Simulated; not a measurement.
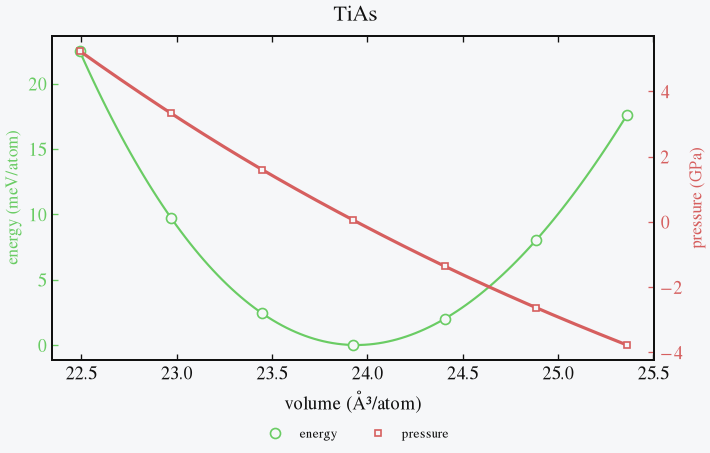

The picture above shows the energy and pressure against volume for TiAs, space group F-43m (No. 216) (cell built by us, not taken from a database).

Cell as given: a = 4.075 Å, b = 4.075 Å, c = 4.075 Å, α = 60.00°, β = 60.00°, γ = 60.00°; 2 atoms.

Computed with an electronic-structure code: plane-wave DFT, no spin polarisation; energies at scaled volumes of the given cell, shape and fractions fixed, counted from the fit's minimum, third-order Birch-Murnaghan fit. Level: PBE.

- k mesh: 8×8×8
- occupations: Fermi–Dirac
- smearing width: 0.05 eV
- potentials: built-in PAW
- wave cutoff: 420 eV
- density cutoff: 1680 eV

How stiff is the solid, and where is its volume at rest?

Answer. A third-order Birch–Murnaghan fit gives V0 = 23.94 Å³/atom, B0 = 73.8 GPa and B′ = 4.1.

Read off the course of the pressure.

Answer. It falls from 5.24 GPa at volume 22.49 Å³/atom to −3.78 GPa at 25.36 Å³/atom, and changes sign near 23.94 Å³/atom.

Time and hardware: a run of the PBE equation of state behind this (2 atoms in its input) took 12 s of wall time on one thread of Intel Xeon at 2.3 GHz. The host was shared, and the program was a development build.
